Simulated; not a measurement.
# Geometry relaxation of GaP

The run: geometry relaxation of GaP (Fm-3m, 2 atoms in the cell). Method and program: DFT, PBE, PAW with the program's default frozen-core files, scalar-relativistic, no spin polarisation.

The structure was built on a prototype by a generator; it need not be a known phase. It belongs to a series of runs on one base structure; here: rocksalt relaxed under pressure, PAW files.

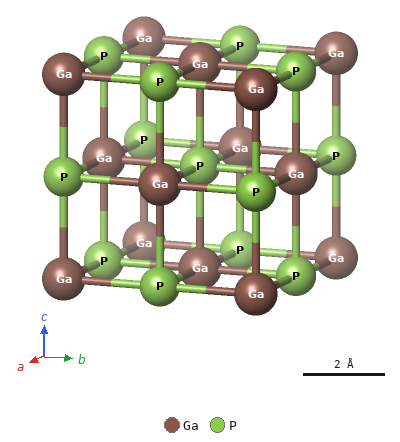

**Figure 1.** The structure as given in the input (ball-and-stick view of the cell 4 times as large as that of the calculation, set on its symmetry axes, seen slightly off an axis).

Summary

| quantity | value |
| --- | --- |
| outcome | converged |
| space group (tolerance 0.01 Å) | Fm-3m (225) |
| electrons treated | 18 |
| free energy | −4538.7600 eV |
| Fermi energy | 9.293 eV |
| pressure | −0.03 GPa |
| final volume | 34.36 Å³ |
| largest force (length of the vector) at the end | under 0.001 eV/Å |
| final cell | a = 3.649 Å, b = 3.649 Å, c = 3.649 Å, α = 60.00°, β = 60.00°, γ = 60.00° |
| hardware | 1 thread of Intel Xeon (Sapphire Rapids), 64 GiB of memory available, shared host |
| wall time | 4.7 s |
| peak memory | 0.41 GiB |

Input
```yaml
crystal:
  lattice:
    - [0.0, 2.5803363396, 2.5803363396]
    - [2.5803363396, 0.0, 2.5803363396]
    - [2.5803363396, 2.5803363396, 0.0]
  atoms:
    - { symbol: Ga, position: [0.0, 0.0, 0.0] }
    - { symbol: P, position: [0.5, 0.5, 0.5] }
kpoints:
  mp_grid: { grid: [14, 14, 14] }
scf:
  occupations: { method: fermi_dirac, width: 0.1 }
hamiltonian:
  xc: pbe
  pseudopotentials: { kind: paw }
output:
  forces: true
  stress: true
  eigenvalues: true
  write_density: true
  write_potential: true
  elf: true
  volumetric_format: npy
relax:
  f_tol: 0.005
  max_steps: 40
  cell: { p_target: -0.028, stress_tol: 0.03 }
```

Command:
```bash
dft run input.yaml --threads 1 --pin off --max-ram 3584MiB --backend cpu --events-out ev --progress --plain --runs-dir out
```

What the program printed
```
Engine: dft, x86_64-unknown-linux-gnu
Pseudopotentials: kind: paw
Pseudopotential: Ga, paw, valence charge 13, recommended cutoff 420 eV (normal), Ga.paw
Pseudopotential: P, paw, valence charge 5, recommended cutoff 420 eV (normal), P.paw
Functional definition: PBE
  parameter kappa = 0.804
  parameter beta = 0.06672455060314922
  exchange = pbe_x(kappa = kappa, mu = beta*pi^2/3)
  correlation = pbe_c(beta = beta)
Crystal: 2 atoms, lattice volume = 34.360 Å³
Basis set: ecut = 420 eV, 645 PW (Γ), exchange–correlation on 50×50×50 points (8 copies of the dense FFT grid, shifted against one another)
Bands: 13, of which v1, the nominal top of the filled ones, is band 9 counted from 1 (8 counted from 0)
Symmetry: 48 space group operations
Space group: Fm-3m (ITA 225), of the structure as read, at distance tolerance 3.3e-5 Å
k-points: 104 of 2744
Non-local potential: Ga, projectors of the file, l = 0: 2, l = 1: 2, l = 2: 3, l = 3: 1
Non-local potential: P, projectors of the file, l = 0: 2, l = 1: 2, l = 2: 2
PAW form: soft (Blöchl's): semilocal exchange-correlation on the pseudo side does not see the compensation charge
PAW one-centre angular grid: Ga, 590 points (default); XC on 64 Gauss nodes
PAW one-centre angular grid: P, 110 points (default); XC on 64 Gauss nodes
Initial density: superposition of atomic densities (neutral atoms: chi_scale 0, normalization atom), corrected by the library's trained network
Initial wavefunctions: pseudopotential atomic-orbital guess
Functional: x = pbe(κ = 0.804, μ = 0.2195149727645171), c = pbe(β = 0.06672455060314922)
SCF iter   1: F=—  HF=-4538.760738 eV  |F-HF|=—  |Δ(HF+E_count)|=         —  Δρ=1.67e-3  dr2=1.32e-3  ethr=1.77e-3  ⟨swp⟩=5.5  Hψ=8290  notcnv=0
preconditioner: auto → Kerker (q_TF=auto, 2.450 Å⁻¹)  [metal: Δε(μ)=0.054 eV  Ē_g=15.561 eV  σ=0.100 eV  W_gap=0.13  n_scr=14 (ndim 8)  ℏωp=26.9 eV  f_vac=0.000  D(μ)=1.07/eV (n_scr^D=8)]
SCF iter   2: F=—  HF=-4538.760172 eV  |F-HF|=—  |Δ(HF+E_count)|=   5.66e-4  Δρ=1.63e-3  dr2=6.10e-4  ethr=7.34e-6  ⟨swp⟩=2.0  Hψ=3029  notcnv=0
SCF iter   3: F=—  HF=-4538.760065 eV  |F-HF|=—  |Δ(HF+E_count)|=   1.07e-4  Δρ=5.35e-4  dr2=1.34e-4  ethr=3.39e-6  ⟨swp⟩=2.0  Hψ=1877  notcnv=0
SCF iter   4: F=—  HF=-4538.760059 eV  |F-HF|=—  |Δ(HF+E_count)|=   6.75e-6  Δρ=3.94e-4  dr2=2.00e-5  ethr=7.46e-7  ⟨swp⟩=2.0  Hψ=1746  notcnv=0
SCF iter   5: F=—  HF=-4538.760048 eV  |F-HF|=—  |Δ(HF+E_count)|=   1.09e-5  Δρ=8.64e-5  dr2=2.44e-6  ethr=1.11e-7  ⟨swp⟩=2.2  Hψ=1988  notcnv=0
SCF iter   6: F=-4538.760049 eV  HF=-4538.760049 eV  |F-HF|=8.96e-9  |Δ(HF+E_count)|=   1.43e-6  Δρ=1.41e-5  dr2=4.67e-8  ethr=5.56e-10  ⟨swp⟩=8.8  Hψ=10616  notcnv=0
SCF 1 converged in 6 iterations: F = -4538.760049 eV  dr2 = 4.67e-8
  greatest PAW one-centre occupation: 0.994 electrons in one spin orbital (limit 2), on the Ga atom at site 0 (counted from 0), in its partial waves of l = 2
relax step   1: F+E_penalty+E_count = -4538.76004921 eV  Δ(F+E_penalty+E_count) = +0.000e0 eV  max|allowed force component| = 2.169e-30 eV/Å  Δτ_max = 0.0000 Å  P = -0.028 GPa  Ω = 34.360 Å³  (6 SCF iters, dr2 threshold 1.00e-7 eV, accepted)
Initial density: handed on by an earlier stage of this run
Initial wavefunctions: pseudopotential atomic-orbital guess (no wavefunctions were taken with the density)
iter 1 solved again at ethr=8.00e-7 eV; its pass at ethr=3.10e-3 eV (dr2=1.44e-4 eV) is discarded
SCF iter   1: F=—  HF=-4538.760051 eV  |F-HF|=—  |Δ(HF+E_count)|=         —  Δρ=1.30e-5  dr2=4.38e-8  ethr=8.00e-7  ⟨swp⟩=2.7  Hψ=11504  notcnv=0
eigensolver tolerance schedule: the retry pair's looser diagonalisation over-reported the residual by 3286.72 of it (diagonalisation noise at 5.61 of the residual, at the tolerance the schedule requests for it); recorded, not acted on — ethr = c·dr2/N_el stays at c = 1.0e-1
preconditioner: auto → Kerker (q_TF=auto, 2.450 Å⁻¹)  [metal: Δε(μ)=0.053 eV  Ē_g=15.557 eV  σ=0.100 eV  W_gap=0.13  n_scr=14 (ndim 8)  ℏωp=26.9 eV  f_vac=0.000  D(μ)=1.06/eV (n_scr^D=8)]
SCF iter   2: F=—  HF=-4538.760049 eV  |F-HF|=—  |Δ(HF+E_count)|=   1.94e-6  Δρ=7.76e-6  dr2=1.85e-8  ethr=2.43e-10  ⟨swp⟩=2.9  Hψ=2540  notcnv=0
SCF iter   3: F=—  HF=-4538.760049 eV  |F-HF|=—  |Δ(HF+E_count)|=   1.62e-8  Δρ=3.38e-6  dr2=3.76e-9  ethr=1.03e-10  ⟨swp⟩=2.1  Hψ=1734  notcnv=0
SCF iter   4: F=—  HF=-4538.760049 eV  |F-HF|=—  |Δ(HF+E_count)|=   4.43e-9  Δρ=9.89e-7  dr2=3.60e-10  ethr=2.09e-11  ⟨swp⟩=2.1  Hψ=2365  notcnv=0
SCF iter   5: F=—  HF=-4538.760049 eV  |F-HF|=—  |Δ(HF+E_count)|=  1.46e-10  Δρ=4.50e-7  dr2=3.35e-11  ethr=2.00e-12  ⟨swp⟩=2.0  Hψ=2297  notcnv=0
SCF iter   6: F=-4538.760049 eV  HF=-4538.760049 eV  |F-HF|=1.82e-12  |Δ(HF+E_count)|=  7.28e-12  Δρ=6.96e-8  dr2=1.27e-12  ethr=1.00e-12  ⟨swp⟩=6.6  Hψ=6923  notcnv=0
SCF 2 converged in 6 iterations: F = -4538.760049 eV  dr2 = 1.27e-12
relax step   2: F+E_penalty+E_count = -4538.76004923 eV  Δ(F+E_penalty+E_count) = -2.254e-8 eV  max|allowed force component| = 2.252e-30 eV/Å  Δτ_max = 0.0000 Å  P = -0.027 GPa  Ω = 34.360 Å³  stress off target by 7.16e-4 GPa  SCF on the basis re-selected at this cell (its energy is not comparable with the rows above)  (6 SCF iters)
```

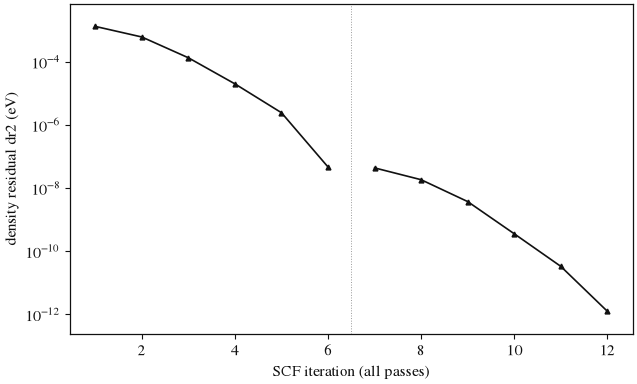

**Figure 2.** Convergence of the self-consistent field: density residual dr2 against the SCF iteration. The dotted lines part the SCF passes of the relaxation: geometry steps, rejected trials and re-solves on a re-selected basis. The passes take 6 and 6 iterations.

```
basis re-selected at this cell: Δ(F+E_penalty+E_count) = -2.254e-8 eV, ΔP = +0.000 GPa vs the last step (what re-selecting the basis moved, of the pressure what is left beyond the Pulay correction that the steps carried, after the strain that the cell walked since its last selection, with what the two solves' SCF thresholds leave and, on support functions, any second-order correction that the steps lacked; it is no measure of the basis error at this ecutwfc). This SCF's stress stands 7.16e-4 GPa from its target on what of the cell is left free (relax.cell.stress_tol is 3.00e-2 GPa) and its largest allowed force component is 2.25e-30 eV/Å (relax.f_tol is 5.00e-3 eV/Å): within both
SCF converged after 6 iterations
Free energy (F): -4538.760049 eV
Harris-Foulkes:  -4538.760049 eV  (|F-HF|=1.82e-12)
Internal energy: -4538.726033 eV  (E = F + TS)
E sigma→0 (E₀):  -4538.743041 eV
Entropy (-TS):   -0.034016 eV (-17.008 meV/atom)
Fermi energy:    9.293155 eV
--- Per-component energies (eV) ---
  E_band       = -20.760810
  E_kinetic    = 184.946593
  E_local      = -1983.756544  (includes V_loc(G=0)·N_el)
  E_nonlocal   = 458.942347
  E_hartree    = 928.489551
  E_xc         = -130.158763
  E_vxc        = -118.278226  (∫ρ·V_xc dr)
  E_paw        = -2558.628101  (= ΣΔE_a)
  E_vpaw       = -419.593985  (= ΣTr[D̂ρ^β])
  E_aug_tail   = -0.000097  (compensation charges beyond the density's cutoff)
  E_ewald      = -1438.561019
  E_smearing   = -0.034016  (= −TS)
  E_closure    = 0.000000  (closes the sum)
  Σ components = -4538.760049   (vs F -4538.760049, Δ=0.00e0)
--- Forces (eV/Å), atoms counted from 1 ---
  atom   1  Ga    -0.00000000     0.00000000     0.00000000
  atom   2  P      0.00000000    -0.00000000    -0.00000000
  max |Σ_I F_I| component: 3.39e-30 eV/Å
--- Stress (GPa, compression-positive) ---
       -0.027284       0.000000       0.000000
        0.000000      -0.027284      -0.000000
       -0.000000       0.000000      -0.027284
  P = ⅓ Tr σ = -0.0273 GPa (-0.273 kbar)
--- Band table (eV; the first three rows and the last of 104) ---
  k-point 0: bands = ["-5.3957", "-5.3957", "-5.3729", "-5.3729", "-5.3729", "-3.9101", "9.2654", "9.2654", "9.2654", "10.6918", "16.3242", "16.3242", "16.3242"]
  k-point 1: bands = ["-5.3970", "-5.3970", "-5.3731", "-5.3711", "-5.3711", "-3.8337", "8.4132", "9.2576", "9.2576", "11.3658", "16.0719", "16.3518", "16.3518"]
  k-point 2: bands = ["-5.4015", "-5.4015", "-5.3741", "-5.3653", "-5.3653", "-3.6056", "7.0374", "9.2433", "9.2433", "12.1607", "15.5990", "15.5990", "15.6704"]
  k-point 103: bands = ["-5.5472", "-5.3977", "-5.3714", "-5.3492", "-5.3071", "0.1365", "3.6508", "4.3585", "4.9981", "11.3761", "14.3368", "15.8607", "17.6371"]
--- Relaxed structure (1 steps of the walk, 1 accepted, 1 SCFs on fresh bases) ---
  F+E_penalty+E_count = -4538.76004923 eV   max|allowed force component| = 2.252e-30 eV/Å   (the final SCF, on the basis selected at the relaxed cell)
  cell:  # Å, volume = 34.3605 Å³
    - [0.0, 2.5803363396, 2.5803363396]
    - [2.5803363396, 0.0, 2.5803363396]
    - [2.5803363396, 2.5803363396, 0.0]
  atoms:
    - { symbol: Ga, position: [0.0, 0.0, 0.0] }
    - { symbol: P, position: [0.5, 0.5, 0.5] }
```

File rho_z.tsv
```
# z_ang	rho[e/angstrom^3]
# format = dft-planar-average/11
# lattice	0.000000000	2.580336340	2.580336340
# lattice	2.580336340	0.000000000	2.580336340
# lattice	2.580336340	2.580336340	0.000000000
# sites	2
# site	31	0.000000000	0.000000000	0.000000000
# site	15	2.580336340	2.580336340	2.580336340
0.000000	1.568488e0
0.145966	1.384191e0
0.291932	9.811795e-1
0.437898	6.200649e-1
0.583863	4.136100e-1
0.729829	3.280881e-1
0.875795	3.017393e-1
1.021761	2.968470e-1
1.167727	2.969503e-1
1.313693	2.946289e-1
1.459659	2.883826e-1
1.605625	2.814051e-1
1.751590	2.768939e-1
1.897556	2.768939e-1
2.043522	2.814051e-1
2.189488	2.883826e-1
2.335454	2.946289e-1
2.481420	2.969503e-1
2.627386	2.968470e-1
2.773351	3.017393e-1
2.919317	3.280881e-1
3.065283	4.136100e-1
3.211249	6.200649e-1
3.357215	9.811795e-1
3.503181	1.384191e0
```

File v_z.tsv
```
# z_ang	v_es[eV]	v_tot[eV]
# format = dft-planar-average/11
# xc	pbe
# density_cutoff_ev	1680
# datasets	Ga=:simpson_from_first_knot:soft	P=:simpson_from_first_knot:soft
# lattice	0.000000000	2.580336340	2.580336340
# lattice	2.580336340	0.000000000	2.580336340
# lattice	2.580336340	2.580336340	0.000000000
# sites	2
# site	31	0.000000000	0.000000000	0.000000000
# site	15	2.580336340	2.580336340	2.580336340
0.000000	4.737911e0	-5.930816e0
0.145966	4.789739e0	-5.867923e0
0.291932	4.939965e0	-5.679859e0
0.437898	5.167268e0	-5.385610e0
0.583863	5.438813e0	-5.026869e0
0.729829	5.691154e0	-4.693122e0
0.875795	5.738917e0	-4.605560e0
1.021761	5.356810e0	-4.993844e0
1.167727	4.457994e0	-5.930313e0
1.313693	3.207037e0	-7.265320e0
1.459659	1.978726e0	-8.628607e0
1.605625	1.063496e0	-9.679160e0
1.751590	5.856355e-1	-1.023551e1
1.897556	5.856355e-1	-1.023551e1
2.043522	1.063496e0	-9.679160e0
2.189488	1.978726e0	-8.628607e0
2.335454	3.207037e0	-7.265320e0
2.481420	4.457994e0	-5.930313e0
2.627386	5.356810e0	-4.993844e0
2.773351	5.738917e0	-4.605560e0
2.919317	5.691154e0	-4.693122e0
3.065283	5.438813e0	-5.026869e0
3.211249	5.167268e0	-5.385610e0
3.357215	4.939965e0	-5.679859e0
3.503181	4.789739e0	-5.867923e0
```

Trajectory as extended XYZ (Å, eV, eV/Å), 2 frames, from step=1 to step=2
```
2
Lattice="0.0000 2.5803 2.5803 2.5803 0.0000 2.5803 2.5803 2.5803 0.0000" Properties=species:S:1:pos:R:3:forces:R:3 step=1 energy=-4538.76005 pressure_GPa=-0.03
Ga    0.0000    0.0000    0.0000    0.0000   0.0000   0.0000
P     2.5803    2.5803    2.5803    0.0000   0.0000   0.0000
2
Lattice="0.0000 2.5803 2.5803 2.5803 0.0000 2.5803 2.5803 2.5803 0.0000" Properties=species:S:1:pos:R:3:forces:R:3 step=2 energy=-4538.76005 pressure_GPa=-0.03
Ga    0.0000    0.0000    0.0000    0.0000   0.0000   0.0000
P     2.5803    2.5803    2.5803    0.0000   0.0000   0.0000
```

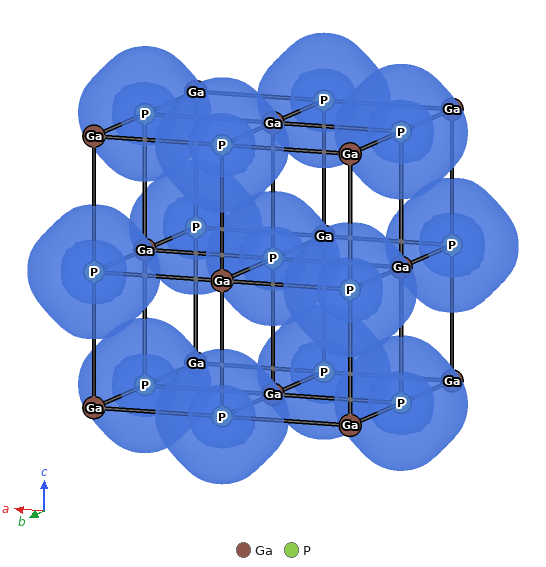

**Figure 3.** Isosurface of the ELF at 0.65 (blue), seen at an oblique angle. Core shells and regions of very low density are left out. Sticks mark near contacts. The outline is the cell set on symmetry axes. Along the contacts the grid gives the following. Ga–P (2.58 Å): the ELF is about 0.60 at the midpoint. The fields are those of the smooth PAW valence density.

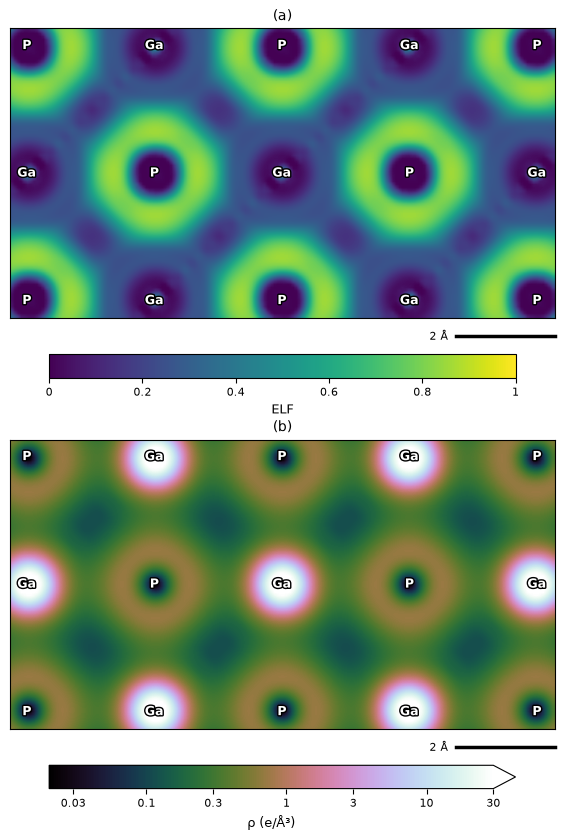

**Figure 4.** (a) electron localisation function; (b) valence pseudo-density on the (010) plane of the conventional cell. Ga–P (2.58 Å): ρ is about 0.35 e/Å³ halfway; the ELF is about 0.60 at the midpoint. Away from the nuclei the density in this plane falls to 0.11 e/Å³ at its lowest. The strong features right at Ga lie inside the PAW spheres (semicore, d or f shells) and say nothing about bonding.

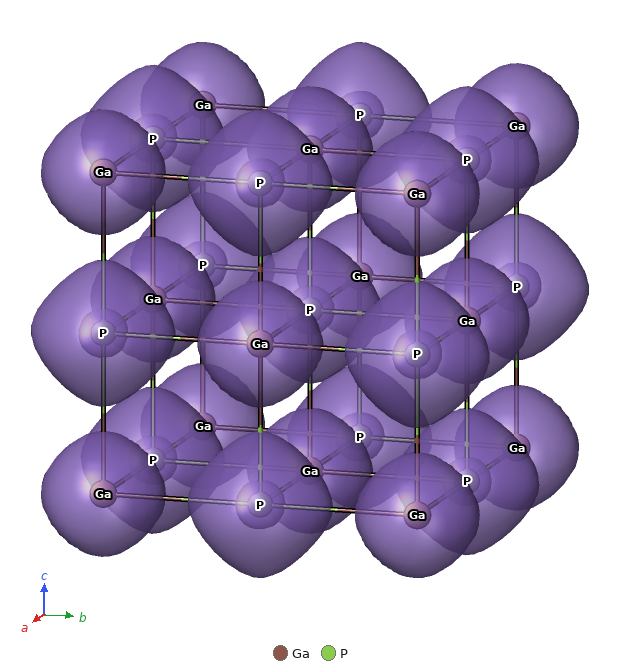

**Figure 5.** Isosurface of the valence pseudo-density at 0.4 e/Å³ (purple), seen slightly off an axis. Sticks mark near contacts. The outline is the cell set on symmetry axes. At this value the density breaks into separate islands; it holds about 70 % of the electrons treated as valence (semicore included). It is pinched off along the Ga–P (2.58 Å) contacts. On the grid the lowest density along these lines, outside the cores, is 0.34 e/Å³ (Ga–P, 2.58 Å).
